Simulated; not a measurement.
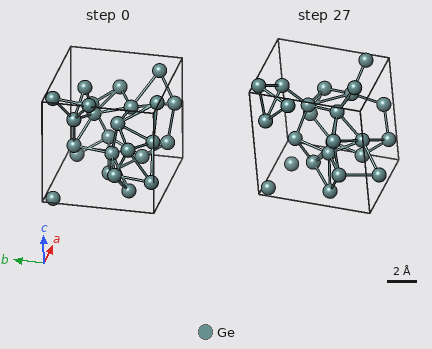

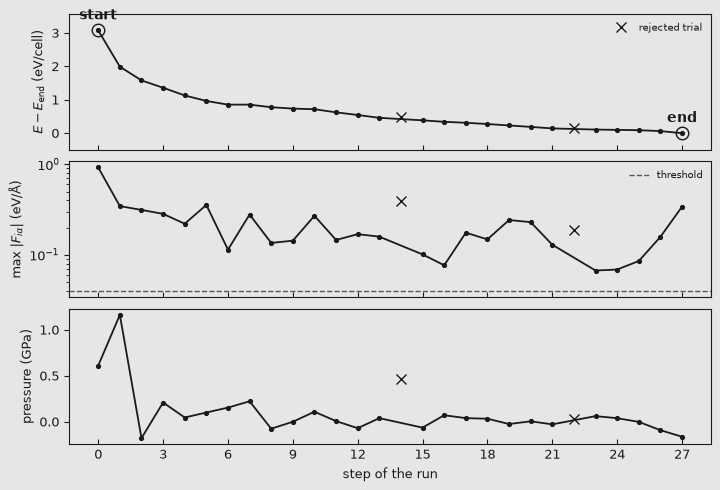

First and last geometry of a relaxation of an amorphous cell of composition Ge (coarse preliminary run), with the history of the run. Style: ball-and-stick. Shown: the cell of the calculation, reduced to other axes, from a free direction. Lengths and directions refer to the drawn axes.

Case: the quenched liquid.

Level of theory: DFT PBE, scalar-relativistic, plane waves, PAW.

The input:
```yaml
crystal:
  lattice:
    - [8.264353, -0.098809, -0.041505]
    - [-0.098809, 8.100727, -0.085049]
    - [-0.041505, -0.085049, 7.885176]
  atoms:
    - { symbol: Ge, position: [0.0168924471, 0.4076897101, 0.9491401735] }
    - { symbol: Ge, position: [0.623628707, 0.1889804018, 0.6232721983] }
    - { symbol: Ge, position: [0.0037690145, 0.07460158, 0.9146047357] }
    - { symbol: Ge, position: [0.3070639546, 0.6044529538, 0.7117948004] }
    - { symbol: Ge, position: [0.298574919, 0.2174422284, 0.7377696371] }
    - { symbol: Ge, position: [0.9386637307, 0.7155047779, 0.763322364] }
    - { symbol: Ge, position: [0.8577067548, 0.7117013117, 0.2888634286] }
    - { symbol: Ge, position: [0.6634187892, 0.9535810891, 0.3383290894] }
    - { symbol: Ge, position: [0.4020242842, 0.7665664958, 0.9874316526] }
    - { symbol: Ge, position: [0.4557584825, 0.9194537109, 0.7121348502] }
    - { symbol: Ge, position: [0.4180081781, 0.3087663768, 0.389582547] }
    - { symbol: Ge, position: [0.1247589266, 0.9282920704, 0.5961747135] }
    - { symbol: Ge, position: [0.3187092698, 0.9929449462, 0.242522484] }
    - { symbol: Ge, position: [0.3145876748, 0.4585892936, 0.066237192] }
    - { symbol: Ge, position: [0.6302320082, 0.5412624424, 0.6769466084] }
    - { symbol: Ge, position: [0.0840086447, 0.825407978, 0.1133909315] }
    - { symbol: Ge, position: [0.9118494837, 0.1247032072, 0.2755020746] }
    - { symbol: Ge, position: [0.7822434832, 0.3770069214, 0.1423203809] }
    - { symbol: Ge, position: [0.7184942819, 0.9663665723, 0.9559886988] }
    - { symbol: Ge, position: [0.6752453561, 0.6426865101, 0.9753278103] }
    - { symbol: Ge, position: [0.3268840244, 0.6371091294, 0.3733474101] }
    - { symbol: Ge, position: [0.910406977, 0.480757844, 0.5381953302] }
    - { symbol: Ge, position: [0.5027349183, 0.2091884849, 0.0831742947] }
    - { symbol: Ge, position: [0.1229753025, 0.2462887326, 0.465669203] }
  symmetry: { detect: false }
basis:
  ecutwfc: 420
kpoints:
  mp_grid: { grid: [2, 2, 2], shift: [0.5, 0.5, 0.5] }
hamiltonian:
  xc: pbe
scf:
  occupations: { method: gaussian, width: 0.1 }
  lower_state_search: "off"
output:
  forces: true
  stress: true
  eigenvalues: true
relax:
  adjacent_minimum: "off"
  f_tol: 0.04
  max_steps: 70
  cell: { stress_tol: 0.3 }
```

Launched with:
```bash
dft run input.yaml --threads 2 --pin off --max-ram 5120MiB --backend cpu --events-out ev --progress --plain --runs-dir out
```

### Did the run converge, and what did it change?

The run was cut off at its time limit before the relaxation converged, so the last structure is only a point on the way. After 25 accepted moves (27 points after the start) the energy has fallen by 3.077 eV per cell of the calculation. Largest force component: 0.92 eV/Å at the start, 0.34 eV/Å at the end. The pressure goes from 0.61 to −0.16 GPa. The line search rejected the trial steps at points 14, 22 of the run, counted from 0. The largest move relative to the cell is that of Ge5, 1.49 Å along [−3 3 −1]. The drawn cell changes as follows: a 7.886 → 7.910 Å (+0.3 %), b 8.102 → 8.065 Å (−0.5 %), c 8.265 → 8.461 Å (+2.4 %), α 91.4° → 82.6°, β 90.6° → 92.9°, γ 91.2° → 91.3°; the volume changes by +1.3 %. Among the contacts that change: Ge5–Ge13 4.414 → 2.659 Å, Ge4–Ge14 3.058 → 4.709 Å, Ge8–Ge17 2.509 → 4.149 Å, Ge5–Ge19 4.417 → 2.902 Å. New near contacts form: Ge13–Ge17 (3.56 → 2.60 Å), Ge7–Ge12 (3.65 → 2.60 Å), Ge8–Ge23 (3.22 → 2.61 Å). Among the angles between lasting bonds that change: Ge10–Ge19–Ge23 80.6° → 136.8°, Ge12–Ge6–Ge20 151.5° → 101.7°, Ge11–Ge24–Ge12 104.6° → 152.9°. The run took 9.3 min on 2 threads of AMD EPYC 9R14 (Zen 4), with other jobs on the host, peak memory 1.5 GiB.

Limits of the set-up: the periodic images lie only 7.9 Å apart, so the values are limited by the cell's size.
